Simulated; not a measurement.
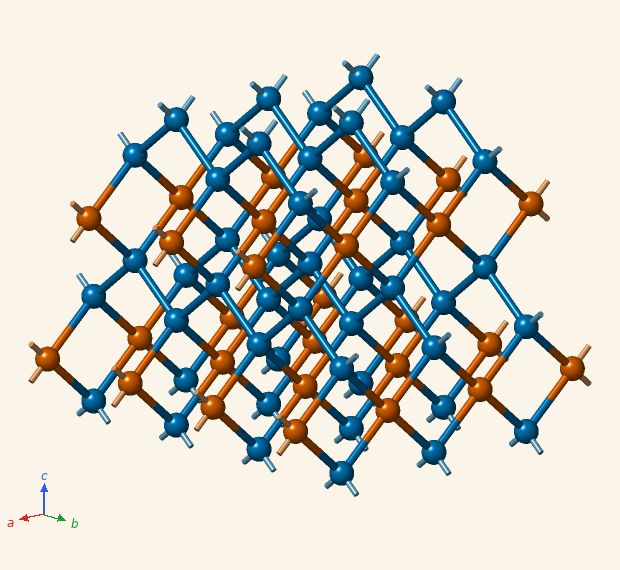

A cut-out of a periodic net derived from a crystal structure. Nodes are coloured by topological kind. Edges to nodes outside the piece are drawn as stubs.

> Describe the net.

A binodal (4,4)-connected, three-periodic net.

> Give point symbol and coordination sequence of each kind of node.

4-connected node: 4^2.6^2.8^2, sequence 4, 10, 24, 40, 64, 90; 4-connected node: 4.6^4.8, sequence 4, 11, 24, 41, 62, 90.

Origin of the net. System SiGe (space group Pmmm, No. 47); source of the atomic positions: the geometry relaxed with DFT PBE, scalar-relativistic, plane waves, PAW; the starting structure was generated, so it need not be a known form of this composition. Bonds are taken as Ge–Si below 2.8 Å; no other contact counts. The graph is simplified in the usual way: terminal and isolated atoms are pruned, two-connected atoms become edges. Si(1c) and Ge(1e) are 4-connected nodes; Si(2t) and Ge(2s) are 4-connected nodes, in the ratio 1:2.

Time and hardware: the PBE cell relaxation behind this (6 atoms in its input) took 2.5 min of wall time on one thread of Arm Neoverse V2, with a peak memory of 0.62 GiB. The host was shared with other jobs. The program was a development build.
